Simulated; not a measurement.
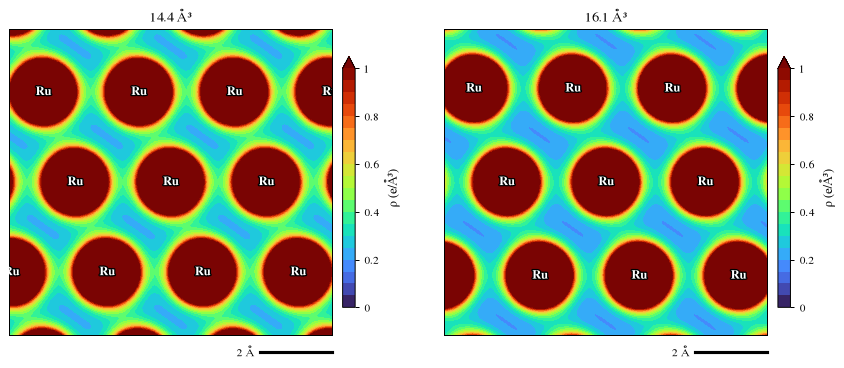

Ru. The valence charge density (pseudo) of cells scaled evenly to different volumes (given per atom above each panel), on the (001) plane of each (indices in the axes of the cell below), at one length scale and on one colour scale.

A generated structure, not necessarily the stable one; spin-polarised.

The calculation used an electronic-structure code, DFT, r2SCAN, plane waves (500 eV) with PAW, scalar-relativistic.

In a PAW calculation such maps are meaningful between the atoms, not at the nuclei.

The largest cell:

```cif
data_structure
_symmetry_space_group_name_H-M 'P 1'
_symmetry_Int_Tables_number 1
_cell_length_a 2.7568
_cell_length_b 2.7568
_cell_length_c 2.7568
_cell_angle_alpha 109.471
_cell_angle_beta 109.471
_cell_angle_gamma 109.471
_cell_volume 16.13
loop_
_atom_site_label
_atom_site_type_symbol
_atom_site_fract_x
_atom_site_fract_y
_atom_site_fract_z
_atom_site_occupancy
Ru1 Ru 0.00000 0.00000 0.00000 1
```

| volume (Å³/atom) | Ru–Ru contact in the plane (Å) | ρ at its midpoint (e/Å³) | pressure (GPa) | largest moment (μB) | 
| --- | --- | --- | --- | --- |
| 14.40 | 2.655 | 0.400 | 0.8 | 1.32 | 
| 15.55 | 2.724 | ? | ? | ? | 
| 16.13 | 2.757 | 0.334 | −20.2 | 1.61 | 

> What values belong in the row with question marks?

Over the known rows ln ρ falls by 1.77 per Å of Ru–Ru distance (the line through the two), which gives 0.354 e/Å³ at 2.724 Å; the calculation gives 0.353 e/Å³. For the pressure, a straight line in volume between the neighbouring rows gives −13.2 GPa; the calculation gives −14.6, lower because pressure rises ever faster on compression. For the largest moment, a straight line in volume between the neighbouring rows gives 1.51 μB; the calculation gives 1.53.

Cost: 3 timed runs behind this (r2SCAN equation of state) needed 8.4 to 12 s of wall time each, on 2 threads of Arm Neoverse V1. Launch command: `dft run input.yaml --threads 2 --pin off --max-ram 6144MiB --backend cpu --events-out ev --progress --plain --runs-dir out`. The hosts were shared with other jobs. The program was a development build.
